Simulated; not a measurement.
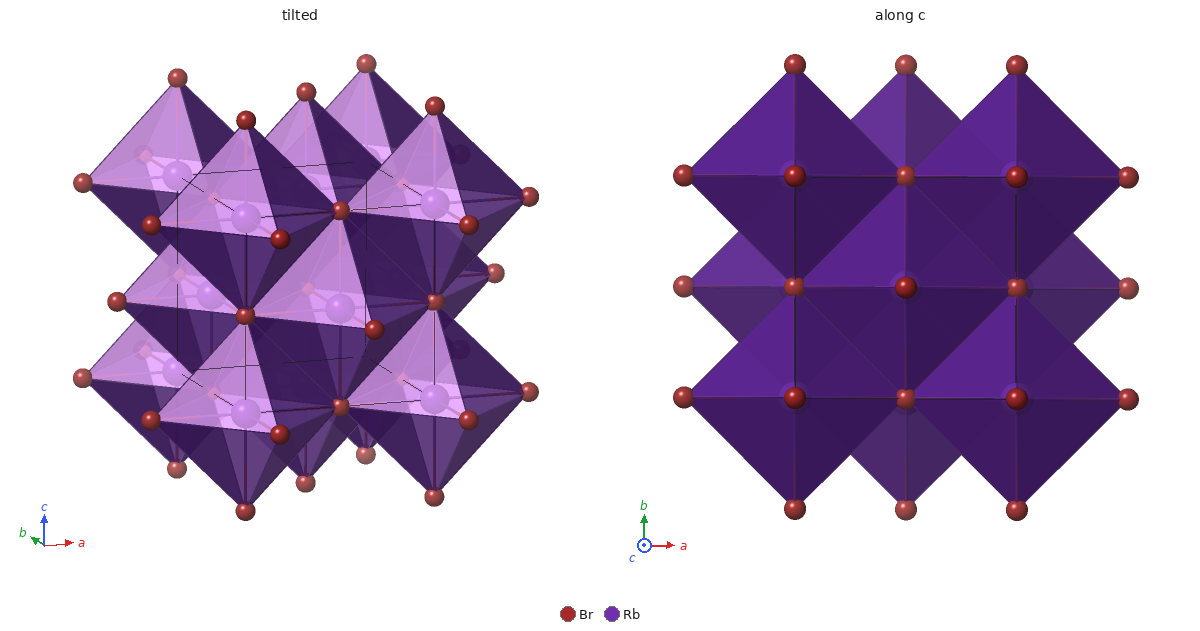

This polyhedral model is shown slightly off an axis and along the c axis. The lines enclose the drawn cell (a repeat of the simulation cell); boundary atoms appear with their images. Some atoms of the next cells are drawn as well.

RbBr, a = 6.905 Å, b = 6.905 Å, c = 6.905 Å, α = 90.27°, β = 90.27°, γ = 90.27°. Strictly the space group is R-3m (No. 166, within 0.01 Å). It is a distorted form of a face-centred cubic structure, space group Fm-3m (No. 225) within 0.25 Å: rock salt (NaCl type). The starting point was a structure type filled with these elements by a generator (whether the compound takes this form wasn't checked). The cell was then strained or its atoms displaced on purpose. It went into a calculation with the program.

This one geometry was computed with an electronic-structure code (DFT, plane waves, PAW) at three levels of theory: HSE06, r2SCAN and PBE. It was relaxed with r2SCAN and then strained.

**How does the band gap change with the level of theory?**

PBE: a gap of 4.30 eV, direct; r2SCAN: a gap of 4.90 eV, direct; HSE06: a gap of 5.45 eV, direct.

**Collect the results in a table.**

| level | cutoff (eV) | k-mesh of the run's cell | gap (eV) | pressure (GPa) |
| --- | --- | --- | --- | --- |
| HSE06 | 420 | 4×4×4 | 5.45 | 0.4 |
| r2SCAN | 500 | 6×6×6 | 4.90 | 0.1 |
| PBE | 420 | 6×6×6 | 4.30 | 0.6 |

Gaps are taken on the k-mesh, the band path or extra points of each run.

Wall-clock times with 2 atoms in the input: PBE single point, 0.92 s; r2SCAN single point, 2.2 s; HSE06 single point, 15 s. They ran on 4 threads (processor not recorded). Launch command: `dft run input.yaml --threads 4 --pin off --max-ram 3686MiB --backend cpu --events-out ev --progress --plain --runs-dir out`. The times give a sense of scale, and aren't a controlled comparison. The program was a development build.
